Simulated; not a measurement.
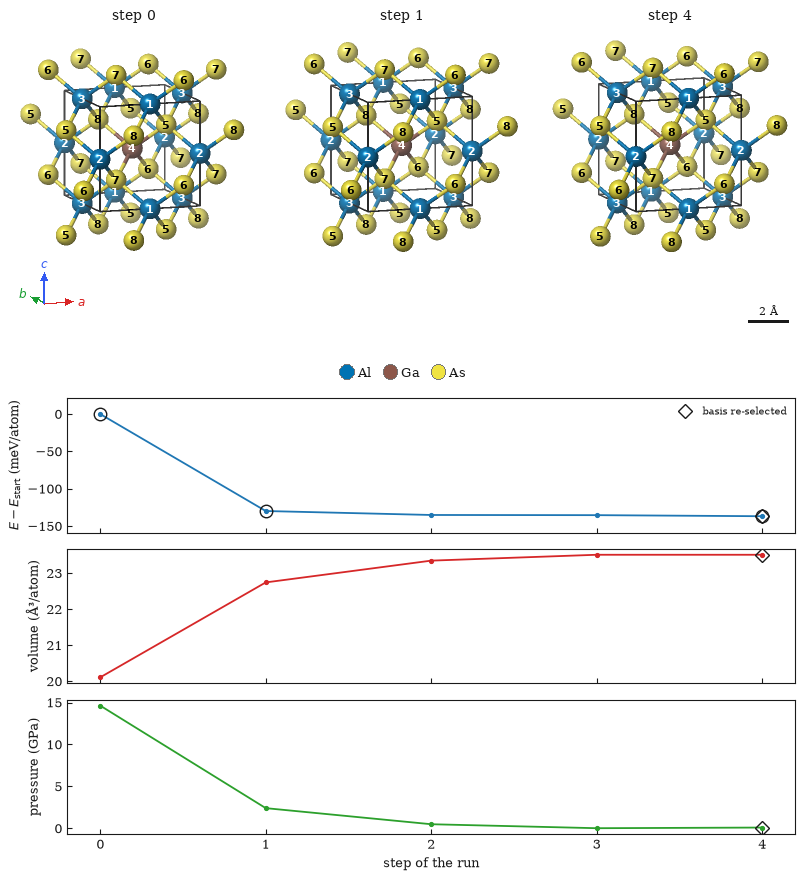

Frames of a relaxation of crystalline Al$_{3}$GaAs$_{4}$ (a generated structure, set up in P-43m) (coarse preliminary run), marked on the history of the run. A ball-and-stick model of the cell of the calculation, seen slightly off an axis.

All numbers below come from DFT PBE, scalar-relativistic, plane waves, PAW.

Input file:
```yaml
crystal:
  lattice:
    - [5.43886953, 0.0, 0.0]
    - [0.0, 5.43886953, 0.0]
    - [0.0, 0.0, 5.43886953]
  atoms:
    - { symbol: Al, position: [0.5, 0.0, 0.0] }
    - { symbol: Al, position: [0.0, 0.0, 0.5] }
    - { symbol: Al, position: [0.0, 0.5, 0.0] }
    - { symbol: Ga, position: [0.5, 0.5, 0.5] }
    - { symbol: As, position: [0.75, 0.25, 0.75] }
    - { symbol: As, position: [0.75, 0.75, 0.25] }
    - { symbol: As, position: [0.25, 0.25, 0.25] }
    - { symbol: As, position: [0.25, 0.75, 0.75] }
basis:
  ecutwfc: 420
kpoints:
  mp_grid: { grid: [4, 4, 4] }
hamiltonian:
  xc: pbe
scf:
  occupations: { method: gaussian, width: 0.1 }
  lower_state_search: "off"
output:
  forces: true
  stress: true
  eigenvalues: true
relax:
  adjacent_minimum: "off"
  f_tol: 0.04
  max_steps: 70
  cell: { stress_tol: 0.4 }
```

Launched with:
```bash
dft run input.yaml --threads 1 --pin off --max-ram 2560MiB --backend cpu --events-out ev --progress --plain --runs-dir out
```

What happens along the run?

The largest moves relative to the cell, 0.009 Å, are those of As5, As6, As7 and As8. As5 goes along [1 −1 1]. Ga and Al stay in place. The drawn cell changes as follows: a = b = c 5.439 → 5.730 Å (+5.3 %); the volume changes by +16.9 %. Among the contacts that change: Ga4–As5 2.355 → 2.490 Å, Al1–As5 2.355 → 2.478 Å. The space group stays P-43m (No. 215). After 3 accepted moves (4 points after the start) the energy has fallen by 137 meV per atom. Largest force component: 0.062 eV/Å at the start, 0.00027 eV/Å at the end. The pressure goes from 14.63 to 0.10 GPa. The SCF was repeated once at an unchanged geometry on a basis and grid sized afresh for the cell, which shifted the energy by 1.4 meV per atom at most. Cost: 47 s on 1 thread of Arm Neoverse V1, with other jobs on the host, peak memory 0.41 GiB. Energy changes below include the shifts from bases selected anew. From step 0 to 1: volume +13.1 %, energy −130 meV per atom. From step 1 to 4: volume +3.4 %, energy −7.0 meV per atom.
